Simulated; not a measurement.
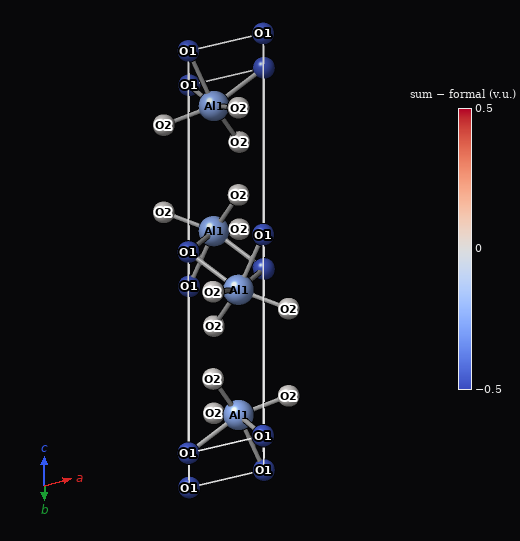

Atoms of Al2O3 (P6_3/mmc) coloured by their computed bond-valence sum less the size of their formal valence (view from a free direction).

Bond valence s = exp((R0 − d)/b), R0 fitted to published crystal structures with b = 0.37 Å, summed over all anions within 5 Å; R0 in Å: Al3+–O 1.637.

Source of the atomic positions: the end point of a relaxation with the program, DFT PBE+D3(BJ), scalar-relativistic, plane waves, PAW; the starting structure was generated, so it need not be a known form of this composition.

```xyz
10
Lattice="2.8709 0.0000 0.0000 -1.4355 2.4863 0.0000 0.0000 0.0000 14.4983" Properties=species:S:1:pos:R:3 pbc="T T T"
Al    1.4355    0.8288    1.3682
Al    0.0000    1.6575   13.1302
Al    0.0000    1.6575    8.6173
Al    1.4355    0.8288    5.8810
O     0.0000    0.0000    0.0000
O     0.0000    1.6575    2.0527
O     1.4355    0.8288   12.4456
O     0.0000    0.0000    7.2492
O     1.4355    0.8288    9.3018
O     0.0000    1.6575    5.1965
```

Site labels: Al1 at 0.667, 0.333, 0.094; O1 at 0.000, 0.000, 0.000; O2 at 0.333, 0.667, 0.142.

Q: Which site departs most from its formal valence?

A: O1, whose sum is 1.54 against 2: by this sum it is underbonded.

Q: Give the sums of all sites.

A:
| site | x, y, z | formal valence | bond-valence sum | difference |
| --- | --- | --- | --- | --- |
| Al1 | 0.667, 0.333, 0.094 | +3 | 2.78 | -0.22 |
| O1 | 0.000, 0.000, 0.000 | −2 | 1.54 | -0.46 |
| O2 | 0.333, 0.667, 0.142 | −2 | 2.01 | 0.01 |

Q: Is the structure strained by this measure?

A: The global instability index (root mean square of the differences over all atoms) is 0.25 v.u.: above 0.2, which by the usual rule of thumb marks a strained structure, or a parameter that doesn't suit the bond. Cells relaxed with PBE tend to have slightly long bonds, which would lower such sums; a cell held at other lengths needn't follow.

The PBE+D3(BJ) cell relaxation behind this (10 atoms in its input) needed 11 s of wall time on one thread of AMD EPYC 9R45 (Zen 5), with a peak memory of 0.45 GiB. Launch command: `dft run input.yaml --threads 1 --pin off --max-ram 2048MiB --backend cpu --events-out ev --progress --plain --runs-dir out`. The host was shared with other jobs. The program was a development build.
